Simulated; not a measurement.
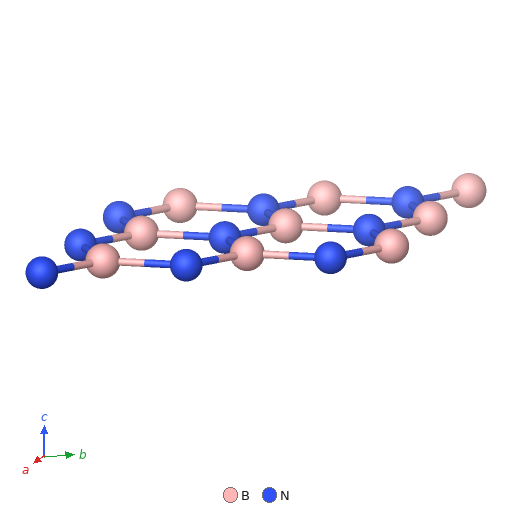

System: BN (a slab or sheet, periodic in two directions). The picture shows the slab (repeated in the plane, vacuum cut away).

Structure:
```
CELL_PARAMETERS angstrom
2.50883 0.00000 0.00000
-1.25442 2.17271 0.00000
0.00000 0.00000 28.00000
ATOMIC_POSITIONS crystal
B 0.33333 0.66667 0.50000
N 0.66667 0.33333 0.50000
```

Computed with an electronic-structure code: two copies of the given sheet stacked at its own cell, the upper one shifted in fractions of a and b and turned or not by 180 degrees, heights relaxed, the binding energy counts from two free sheets, negative where bound, plane waves with PAW datasets, Γ-centred k mesh. Level: PBE with D3(BJ), no spin polarisation.

wave cutoff 420 eV; k mesh 12×12×1; occupations Gaussian; smearing width 0.02 eV; boundary isolated.

Key: 1 = shift (0, 0); 2 = shift (0.333, 0.667); 3 = shift (0.667, 0.333); 4 = shift (0.5, 0); 5 = turned, shift (0, 0); 6 = turned, shift (0.333, 0.667); 7 = turned, shift (0.667, 0.333); 8 = turned, shift (0.5, 0).

Predict the binding energy of the bilayer in each stacking.

The lowest are no. 2, no. 3 and no. 5, which are equal within what the calculation resolves; the next, no. 4, is 0.61 meV/Å² higher.

```csv
stacking,binding energy of the bilayer (meV/Å²),distance between centres (Å),gap on sampled points (eV)
no. 1,-13.47,3.616,4.148
no. 2,-17.27,3.347,4.492
no. 3,-17.27,3.347,4.492
no. 4,-16.66,3.367,4.189
no. 5,-17.16,3.367,4.492
no. 6,-13.84,3.581,4.208
no. 7,-16.60,3.373,4.150
no. 8,-15.19,3.488,4.238
```

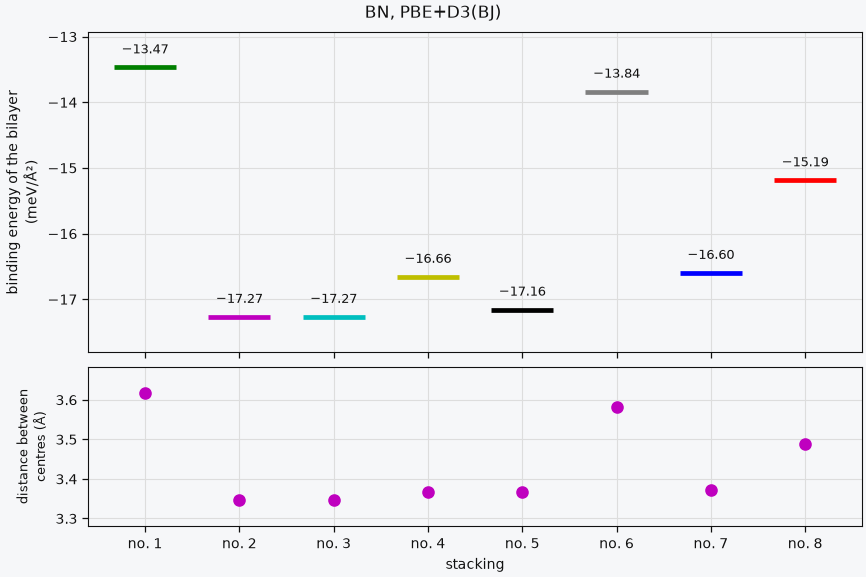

Note: structure snapped to symmetry; xc potential rough in thin density.

Wall time of the runs: PBE+D3(BJ) cell relaxation (2 atoms), 32 s; PBE+D3(BJ) relaxation (8 runs, 4 atoms), 48 s to 3.3 min each. They ran on one thread of Intel Xeon at 2.5 GHz (Skylake/Cascade Lake). Launch command: `dft run input.yaml --threads 1 --pin off --max-ram 2560MiB --backend cpu --events-out ev --progress --plain --runs-dir out`. Each time covers all that its run computed. The hosts were shared, and the program was a development build.
